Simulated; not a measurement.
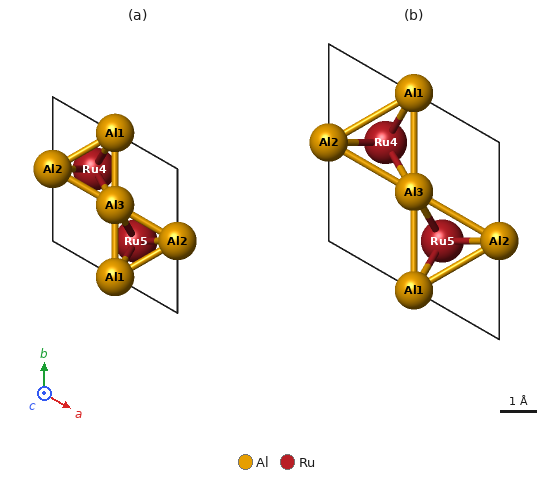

The structure of crystalline Al3Ru2 (a generated structure, set up in P6/mmm) (coarse preliminary run) before (left) and after (right) a relaxation, at one scale.

The picture is a ball-and-stick view of the cell of the calculation, seen along the c axis.

Method: DFT PBE, scalar-relativistic, plane waves, PAW. Settings: plane-wave cutoff 420 eV; k-point mesh 6 × 6 × 4; occupations gaussian; smearing width 0.1 eV; no spin polarisation; cell and atoms relaxed; force threshold 0.04 eV/Å; at most 70 steps.

Summarise the run.

Over 14 accepted moves (16 points after the start) the energy falls by 13.083 eV per cell of the calculation. All forces vanish by symmetry, so only the cell relaxes. Pressure: 66.23 GPa at the start and 0.08 GPa at the end. The SCF was repeated twice at an unchanged geometry on a basis and grid sized afresh for the cell, which shifted the energy by 0.598 eV per cell of the calculation at most. The atoms keep their places relative to the cell (all moves are under 0.005 Å). The drawn cell changes as follows: a = b 4.009 → 5.482 Å (+36.7 %), c 5.326 → 3.852 Å (−27.7 %); the volume changes by +35.2 %. Near-neighbour distances that change, for instance: Ru4–Ru5 2.315 → 3.165 Å, Al1–Al2 2.005 → 2.741 Å, Al1–Ru4 2.903 → 2.493 Å. The space group stays P6/mmm (No. 191). The run took 110 s on 1 thread of Intel(R) Xeon(R) Processor @ 2.50GHz (Skylake/Cascade Lake) (shared host), peak memory 0.4 GiB.
